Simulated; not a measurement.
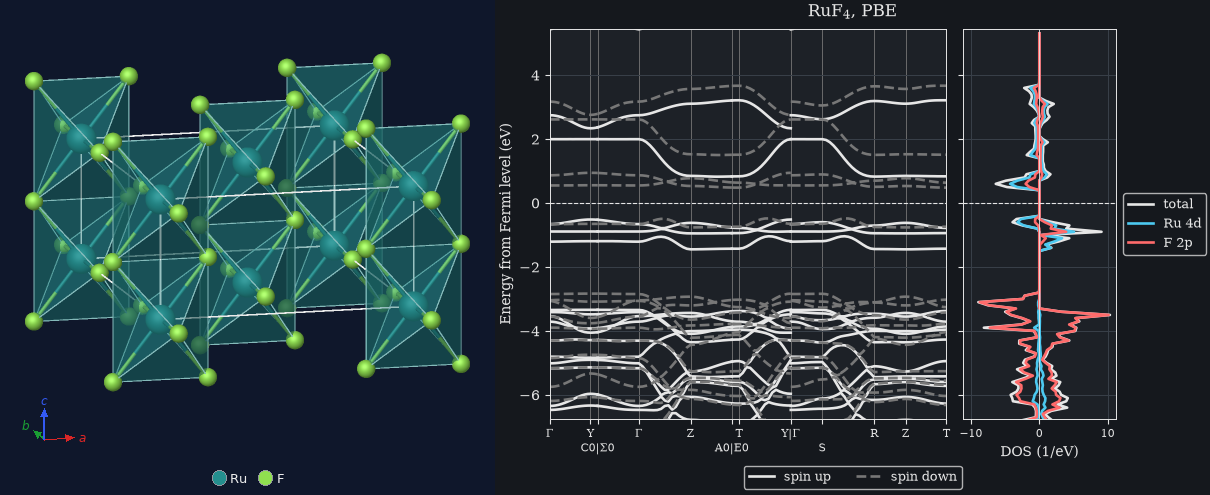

Describe the figure.

Band structure and density of states of RuF₄, space group Cmmm, 5 atoms in the cell, beside the structure. DFT PBE, scalar-relativistic, plane waves, PAW, spin-polarised, 6×6×8 k mesh, 420 eV cutoff. Energies are counted from the Fermi level. The partial curves are projected on Löwdin-orthogonalised atomic shells. Spin-down states are drawn negative.

The bands leave a gap. The gap along this path is 0.96 eV and indirect, from the valence-band top between S and R to the conduction-band bottom at T; the smallest direct gap is 1.04 eV, between T and Y. The top filled level has spin down and the bottom empty one spin down. By projected weight, the top eV of the valence band is Ru 4d (70 %) and F 2p (30 %); the bottom eV of the conduction band is Ru 4d (70 %) and F 2p (30 %). Both edges come from the same d shell, so this is a d–d gap. The upper group of valence states starts about 0.9 eV under the valence-band top (which lies at −0.5 eV on this axis), with a gap beneath it; it holds about 4 electrons a cell. The two spin channels differ: the cell has a net moment of 2.0 μB, with spin up in the majority.

The structure is an invented one, so it need not be a known or stable phase.

Run time: the run behind this (5 atoms in its input, 3 SCF iterations) needed 86 s on one thread of Arm Neoverse V2, with a peak memory of 0.64 GiB. The command was `dft run input.yaml --threads 1 --pin off --max-ram 2560MiB --backend cpu --events-out ev --progress --plain --runs-dir out`. The host was shared, so the time is rough. The program was a development build.
